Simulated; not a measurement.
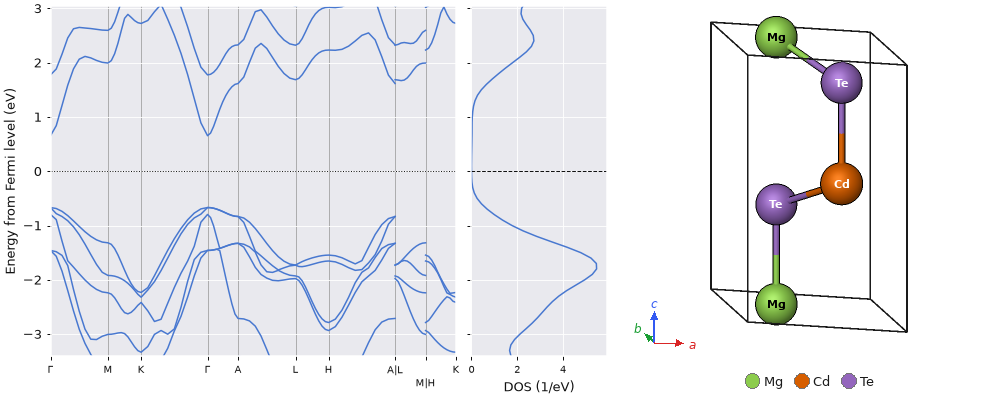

Band structure and density of states, beside the structure. Energies are counted from the Fermi level. The DOS curve is built from the levels of the k mesh with Gaussians 0.55 eV wide, which also blur the band edges; ripples of that width can come from the mesh.

Structure: MgCdTe2 (ordered alloy on wurtzite lattice), space group P3m1, 4 atoms in the cell, relaxed with r2SCAN; a = 4.607 Å, c = 7.519 Å (hexagonal axes).

Method: PBE, built-in PAW set, no spin polarisation, no spin-orbit coupling, 6×6×4 k mesh, 420 eV cutoff.

**Is there a gap? Give its size, its kind and where the band edges lie.**

A semiconductor. The gap along this path is 1.32 eV and direct: both edges lie at Γ.

**How many bands meet at the valence-band top?**

Two bands meet at the valence-band top at Γ: it is doubly degenerate (spin aside). The next level lies only 0.13 eV lower.

**What are the direct gaps at A, K and M?**

The direct gaps are 2.45 eV at A, 4.96 eV at K and 3.31 eV at M.

**Where is the tallest peak of the filled states in the window?**

Within the window shown, the tallest peak of the filled states lies 1.1 eV under the valence-band top, at about 5.5 states per eV and cell.

Spin-orbit coupling is left out, which matters for Te. LDA, GGA and most meta-GGA functionals understate gaps. The cell was built by a generator and needn't be a form met in nature.

The PBE band structure behind this (4 atoms in its input) needed 28 s of wall time on 2 threads of Intel Xeon at 2.5 GHz (Skylake/Cascade Lake). Command: `dft run input.yaml --threads 2 --pin off --max-ram 2211MiB --backend cpu --events-out ev --progress --plain --runs-dir out`. The host was shared with other jobs. The program was a development build.
